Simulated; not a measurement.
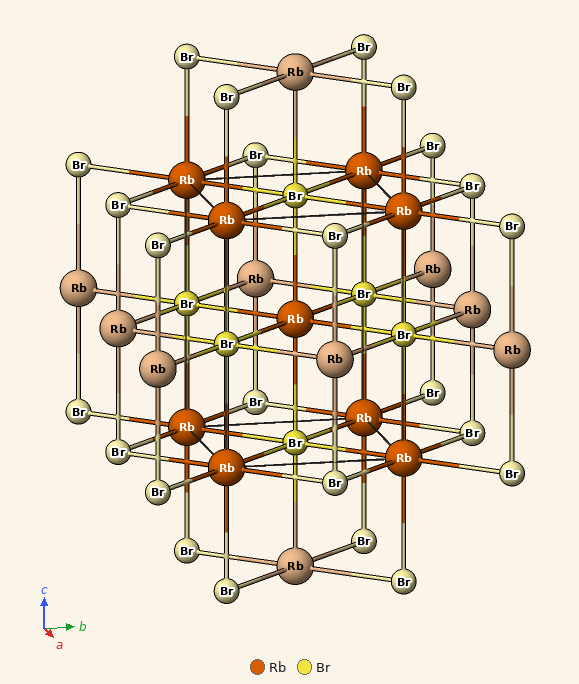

The crystal in a ball-and-stick representation, seen slightly off an axis. The edges of the conventional unit cell are marked. Atoms just outside the outline that bond to atoms inside are added, in fainter colours.

RbBr, space group Immm (No. 71), a = 4.839 Å, b = 4.950 Å, c = 6.922 Å, α = 90.00°, β = 90.00°, γ = 90.00°. It derives from a structure type filled with these elements by a generator (whether the compound takes this form wasn't checked). The cell was then strained or its atoms displaced on purpose. It was run through an electronic-structure code as a DFT input.

This one geometry was computed with an electronic-structure code (DFT, plane waves, PAW) at three levels of theory: HSE06, r2SCAN and PBE. It was relaxed with r2SCAN and then strained.

Question: How does the band gap change with the level of theory?

Answer: PBE: a gap of 4.27 eV, direct; r2SCAN: a gap of 4.87 eV, direct; HSE06: a gap of 5.42 eV, direct.

Question: Collect the results in a table.

Answer:
| level | cutoff (eV) | k-mesh of the run's cell | gap (eV) | pressure (GPa) |
| --- | --- | --- | --- | --- |
| HSE06 | 420 | 4×4×4 | 5.42 | 0.3 |
| r2SCAN | 500 | 6×6×6 | 4.87 | 0.0 |
| PBE | 420 | 6×6×6 | 4.27 | 0.5 |

Gaps are taken on the k-mesh or band path of each run.

Wall-clock times with 2 atoms in the input: PBE single point, 1.3 s; r2SCAN single point, 3 s; HSE06 single point, 18 s. They ran on 4 threads (processor not recorded). Launch command: `dft run input.yaml --threads 4 --pin off --max-ram 3686MiB --backend cpu --events-out ev --progress --plain --runs-dir out`. The times give a sense of scale, and aren't a controlled comparison. The program was a development build.
